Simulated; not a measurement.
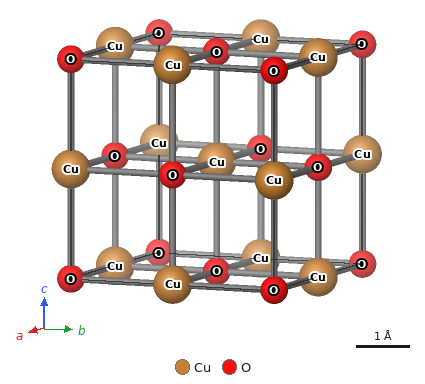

The crystal in a ball-and-stick representation, seen slightly off an axis. Lines trace the edges of the drawn cell (a repeat of the simulation cell). Cell: a = 4.25 Å, b = 4.25 Å, c = 4.24 Å, α = 90.00°, β = 90.00°, γ = 90.00°.

The structure comes from a random cell made by a generator, so it need not be a real form of the compound. Earlier steps of the study, as a rule a relaxation of our own, may have changed the cell and positions, so they can lie some per cent off the listed ones. It was run through an electronic-structure code as a DFT input.

Question: Notes on the structure:

Answer: Chemical formula CuO. Within 0.01 Å the space group is Fm-3m (No. 225), face-centred cubic: rock salt (NaCl type). One cell contains 4 Cu, 4 O, 8 atoms in all. Each Cu atom is coordinated by six O in an octahedral arrangement at about 2.1 Å. The coordination shell of O holds six Cu in an octahedral arrangement at about 2.1 Å. The bonds build a three-dimensional framework.

Level of theory and settings: DFT PBE, scalar-relativistic, plane waves, PAW, a kinetic-energy cutoff of 420 eV, k-points about 0.11 Å⁻¹ apart, Gaussian smearing of 0.1 eV, no spin polarisation.

Question: What is the electronic character?

Answer: No gap: in this calculation bands cross the Fermi level.

Question: Predict the Bader charges.

Answer: Cu +1.06 e; O -1.06 e.

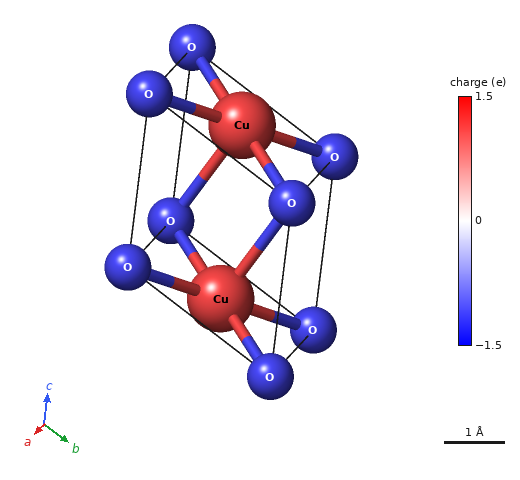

The atoms coloured by those charges. The run's cell of 2 atoms is drawn, so axes and origin can differ from the first picture.

Question: Does this geometry sit at a stationary point of the energy?

Answer: Yes. All forces vanish to within 0.01 eV/Å. The pressure is 0.0 GPa, close to zero.

Run time: a run of the PBE single point behind this (2 atoms in its input) needed 71 s on one thread of Intel Xeon Platinum 8259CL (Skylake/Cascade Lake), with a peak memory of 0.88 GiB. The command was `dft run input.yaml --threads 1 --pin off --max-ram 2560MiB --backend cpu --events-out ev --progress --plain --runs-dir out`. The host was shared, and the program was a development build.
